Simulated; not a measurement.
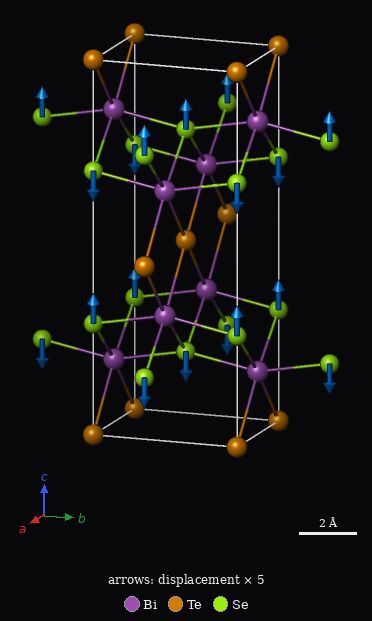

A relaxation of crystalline Bi$_{2}$TeSe$_{2}$ (built on the Y2TeS2-71 type type). The starting structure is drawn; blue arrows show the displacements (the part carried along by the change of the cell is left out), 5 times their true length.

Style: ball-and-stick. Shown: the conventional cell (2 times the calculation's cell), slightly off an axis. Lengths and directions refer to the drawn axes.

Theory: DFT, PBEsol, plane waves, PAW.

The input:
```yaml
crystal:
  lattice:
    - [-2.13574859, 2.72512466, 6.86408036]
    - [2.13574859, -2.72512466, 6.86408036]
    - [2.13574859, 2.72512466, -6.86408036]
  atoms:
    - { symbol: Bi, position: [0.83347957, 0.33347957, 0.5] }
    - { symbol: Bi, position: [0.16652043, 0.66652043, 0.5] }
    - { symbol: Te, position: [0.0, 0.0, 0.0] }
    - { symbol: Se, position: [0.70348905, 0.70348905, 0.0] }
    - { symbol: Se, position: [0.29651095, 0.29651095, 0.0] }
kpoints:
  mp_grid: { grid: [6, 6, 6] }
hamiltonian:
  xc: pbesol
scf:
  occupations: { method: fermi_dirac, width: 0.03 }
relax:
  f_tol: 0.01
  cell: {}
  max_steps: 120
```

Command:
```bash
dft run input.yaml --threads 2 --pin off --max-ram 2211MiB --backend cpu --events-out ev --progress --plain --runs-dir out
```

Which element moves most?

Answer. Selenium: up to 0.23 Å, against 0.01 Å for bismuth.

What happened in the run?

Answer. The largest moves relative to the cell, 0.23 Å, are those of Se4 and Se5. Se4 goes along −c. By element the largest moves are Se 0.23 Å, Bi 0.01 Å. Te stays in place. The drawn cell changes as follows: a 4.271 → 4.242 Å (−0.7 %), b 5.450 → 5.817 Å (+6.7 %), c 13.728 → 13.552 Å (−1.3 %); the volume changes by +4.6 %. Among the contacts that change: Bi1–Se5 2.772 → 2.922 Å, Bi1–Se4 2.783 → 2.911 Å, Bi1–Te3 3.128 → 3.093 Å. Bond angles that change, for instance: Se4–Bi2–Se4 158.9° → 169.0°, Bi2–Se4–Bi2 158.9° → 169.0°, Bi1–Se4–Bi1 100.2° → 93.5°. The space group stays Immm (No. 71). Over 5 accepted moves (6 points after the start) the energy falls by 88.9 meV per atom. Largest force component: 1.3 eV/Å at the start, 0.0034 eV/Å at the end. Pressure: 5.64 GPa at the start and −0.01 GPa at the end. The SCF was repeated once at an unchanged geometry on a basis and grid sized afresh for the cell, which shifted the energy by 0.2 meV per atom at most. The run took 120 s on 2 threads of Arm Neoverse N1, on a shared host, peak memory 0.62 GiB.
